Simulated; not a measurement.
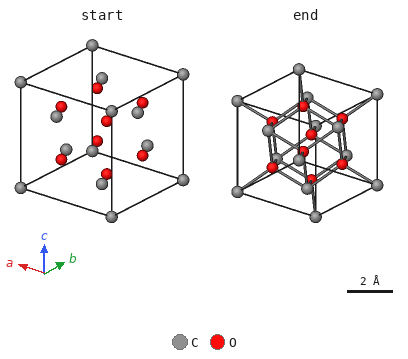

The structure of a crystal of CO$_{2}$ (built on the fluorite_225 type) (coarse preliminary run) before (left) and after (right) a relaxation, at one scale.

A ball-and-stick model of the conventional cell (4 times the calculation's cell), seen from a free direction. Lengths and directions refer to the drawn axes.

Case: fluorite type (Fm-3m, No. 225).

Level of theory: DFT PBE, scalar-relativistic, plane waves, PAW. Set-up: plane-wave cutoff 420 eV; k-point mesh 6 × 6 × 6; occupations gaussian; smearing width 0.1 eV; collinear spin; cell and atoms relaxed; force threshold 0.04 eV/Å; at most 70 steps.

Q: Summarise the run.

A: Over 7 accepted moves (9 points after the start) the energy falls by 356 meV per atom. All forces vanish by symmetry, so only the cell relaxes. Pressure: −20.29 GPa at the start and −0.04 GPa at the end. At 2 points the geometry stayed and the basis and grid were re-selected for the new cell (energy shift of 3.9 meV per atom at most each time). No atom moves by more than 0.005 Å relative to the cell. Cell: a = b = c 5.234 → 4.502 Å (−14.0 %). Volume −36.4 %. Some distances before and after: C–O 2.266 → 1.949 Å. The space group stays Fm-3m (No. 225). The program noted that the starting moments weren't kept.

The PBE cell relaxation behind this (3 atoms in its input) took 8.6 s of wall time on one thread of Intel Xeon 6975P-C (Granite Rapids), with a peak memory of 0.33 GiB. Command: `dft run input.yaml --threads 1 --pin off --max-ram 2560MiB --backend cpu --events-out ev --progress --plain --runs-dir out`. The host was shared, and the program was a development build.
